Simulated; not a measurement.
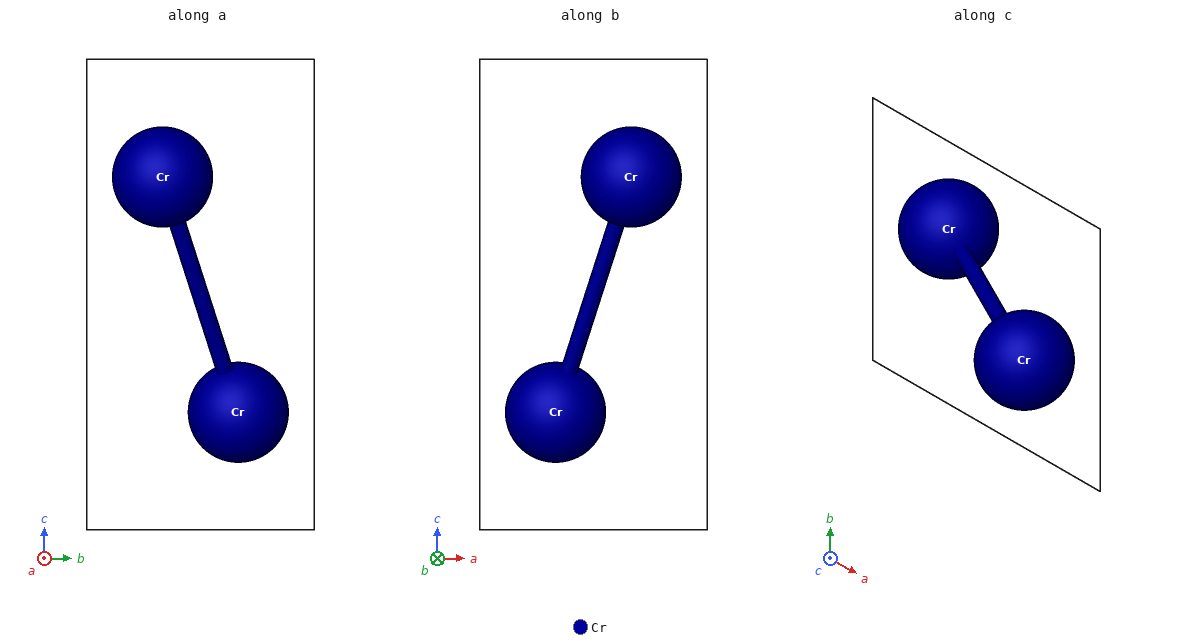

Structure drawing (ball-and-stick), viewed along the a axis, along the b axis and along the c axis. Thin lines show the conventional unit cell, with boundary atoms drawn in all their periodic places.

Lattice parameters: a = 2.5629 Å, b = 2.5629 Å, c = 4.5956 Å, α = 90.000°, β = 90.000°, γ = 120.000°.

Q: Give the structure in the form of a CIF in P1 with every atom of the cell.

A:
```cif
data_structure
_symmetry_space_group_name_H-M 'P 1'
_symmetry_Int_Tables_number 1
_cell_length_a 2.5629
_cell_length_b 2.5629
_cell_length_c 4.5956
_cell_angle_alpha 90.000
_cell_angle_beta 90.000
_cell_angle_gamma 120.000
_cell_volume 26.14
loop_
_atom_site_label
_atom_site_type_symbol
_atom_site_fract_x
_atom_site_fract_y
_atom_site_fract_z
_atom_site_occupancy
Cr1 Cr 0.3333 0.6667 0.2500 1
Cr2 Cr 0.6667 0.3333 0.7500 1
```

Its origin is a structure type filled with this element by a generator (whether the element takes this form wasn't checked). Earlier steps of the study may have refined or changed the cell and positions. A calculation with the program used it as input.

At this level of theory the cell isn't at rest (stretched, at -15 GPa), so its distances can differ from those at equilibrium, the more so the softer the solid.

The revPBE equation of state behind this (2 atoms in its input) took 19 s (wall time) on 2 threads of Arm Neoverse V2. The host was shared with other jobs. The program was a development build.
